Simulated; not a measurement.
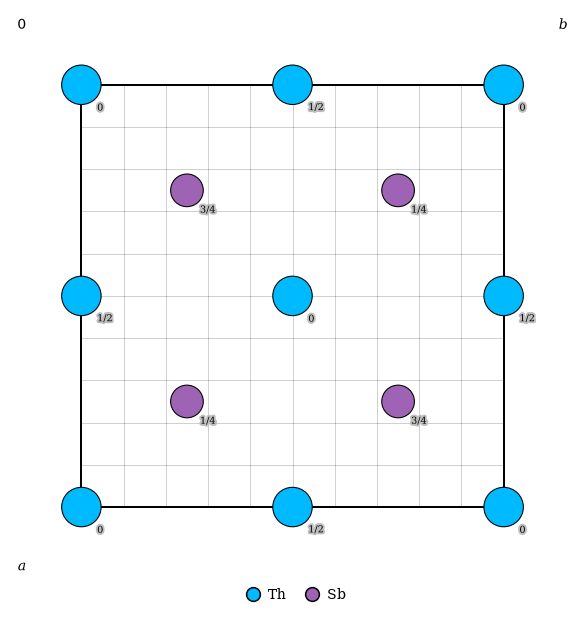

Plan of a unit cell projected along c (a down the page, b across); the numbers are heights as fractions of c, and atoms on the cell's edges are repeated. The grid marks tenths of a and b. Source: the geometry relaxed with the program, DFT PBE, scalar-relativistic, plane waves, PAW; the starting structure was generated, so it need not be a known form of this composition. Symmetry computed with spglib at a tolerance of 0.002 Å; standard conventional cell.

a = 7.083 Å, b = 7.083 Å, c = 7.083 Å, α = 90.00°, β = 90.00°, γ = 90.00°.

> What does the cell contain?

4 Th, 4 Sb: ThSb, Z = 4.

> Which space group?

No. 216, F-43m, face-centred cubic.

> Give the independent sites, coordinates to two places.

```tsv
atom	site	symmetry	x	y	z
Th	4a	-43m	0.00	0.00	0.00
Sb	4d	-43m	0.25	0.25	0.75
```

Cost: the PBE elastic-constant run behind this (2 atoms in its input) took 2.4 min of wall time on 2 threads (processor not recorded). The program was a development build.
